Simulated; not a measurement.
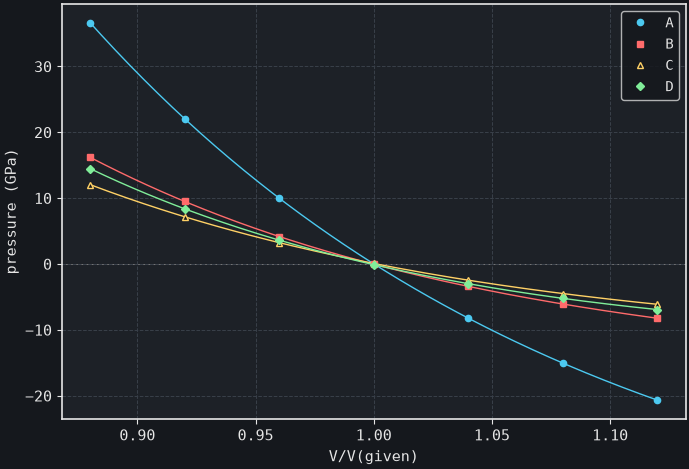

The figure shows the pressure against V/V(given), with one curve for each element, for B, Ge, Si and Zn (all in space group P6/mmm (No. 191)). The labels are replaced by letters.

How it was computed, with an electronic-structure code: plane-wave DFT, scalar-relativistic PAW made under PBE with cores redone for the functional, no dispersion; the given relaxed cell is scaled uniformly, energy at zero smearing counts from the unscaled cell, pressure at the given Fermi-Dirac smearing is positive in compression. Level: r2SCAN, no spin polarisation.

- wave cutoff: 500 eV
- smearing width: 0.1 eV

Question: Which letter stands for which compound?

Answer: A: B; B: Si; C: Ge; D: Zn.

Timing: 28 timed runs behind this (r2SCAN equation of state) took 5.7 to 29 s of wall time each (median 13 s), on one thread of Intel Xeon Platinum 8259CL (Skylake/Cascade Lake). Shared hosts; development build.
